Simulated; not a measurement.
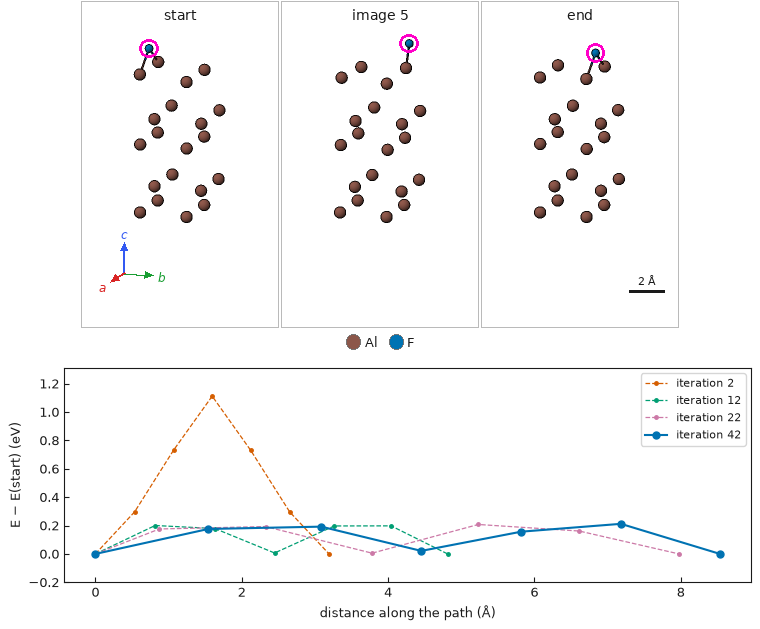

A search for the minimum-energy path of F on Al(100) (21 atoms in the cell) by the nudged elastic band. Images are numbered from 0 (start) to 6 (end). The plot follows the band through its iterations. A ball-and-stick model of the simulation cell, with the vacuum cut short (origin moved), seen slightly off an axis. The moving atom is ringed, with any periodic copies. Bonds to atoms that aren't drawn are left out.

Method: DFT PBE, scalar-relativistic, plane waves, PAW. Set-up: plane-wave cutoff 420 eV; k-point mesh 4 × 4 × 1; Gaussian smearing 0.05 eV; 4 atoms held fixed; 5 movable images; climbing image; force threshold 0.05 eV/Å; iteration limit 42; starting path by image-dependent pair potential.

Judge this run.

Answer. The result isn't final. The band hadn't converged when the run stopped after 42 iterations. The barrier read from it is provisional: over the last two iterations the highest image moved from 0.233 eV to 0.212 eV. The first iteration put the highest image at 1.550 eV. The barrier is about 0.212 eV in both directions, with image 5 at the top; the ends have the same energy. The profile has 2 maxima (images 2, 5) with a dip at image 3 (+0.021 eV), which on an unconverged band is provisional.

Limits of the set-up: the periodic images lie only 5.7 Å apart, so the values are limited by the cell's size.

Cost: the PBE path search behind this (21 atoms in its input) lasted 60 min of wall time on 2 threads of Arm Neoverse V1, with a peak memory of 1.8 GiB. The command was `dft run input.yaml --threads 2 --pin off --max-ram 5120MiB --backend cpu --events-out ev --progress --plain --runs-dir out`. The host was shared, so the time is rough. The program was a development build.
